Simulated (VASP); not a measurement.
YCu

```xyz
4
Lattice="2.8204 2.8204 0.0000 -2.9356 2.9356 0.0000 0.0000 0.0000 5.7560" Properties=species:S:1:pos:R:3 pbc="T T T"
Y    -0.0576    2.8780    0.0000
Y     0.0000    0.0000    2.8780
Cu    0.0000    0.0000    0.0000
Cu   -0.0576    2.8780    2.8780
```

Space group Immm; a generated structure, not necessarily the stable one; changed on purpose from its base cell (strain = -0.04).

These are results of Kohn-Sham DFT of a periodic cell, PBE, VASP PAW PBE potentials, recommended in VASP, not measurements.

Q: Predict the valence pseudo-density and electron localisation function between the atoms.

A: Y–Cu (2.88 Å): ρ is about 0.18 e/Å³ halfway; the ELF is about 0.20 at the midpoint: no shared electron pair shows on this line.

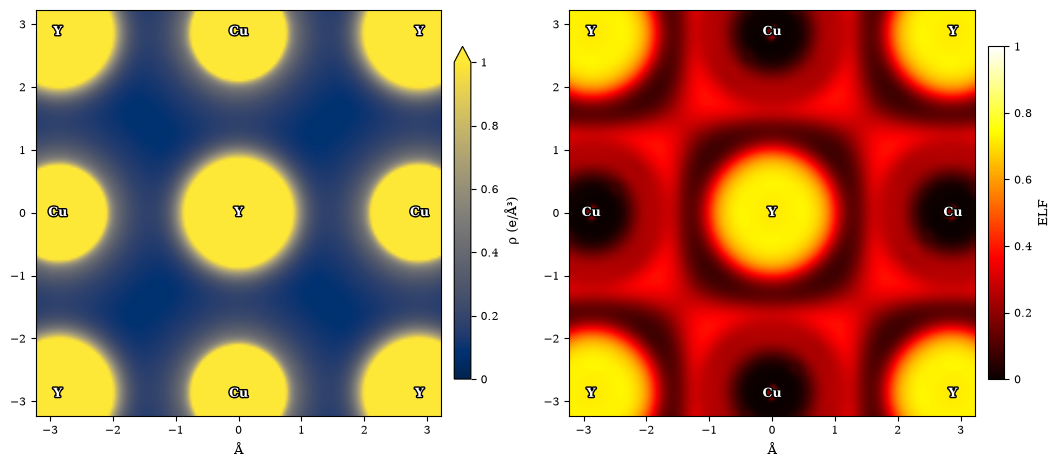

Computed valence pseudo-density and electron localisation function on the (110) plane of the conventional cell, in this order. 

Time and hardware: the PBE single point behind this (2 atoms in its input) took 74 s on one MPI rank of Intel Xeon Platinum 8488C (Sapphire Rapids). The command was `mpirun -np 1 vasp_std > vasp.out`. The host was shared with other jobs.
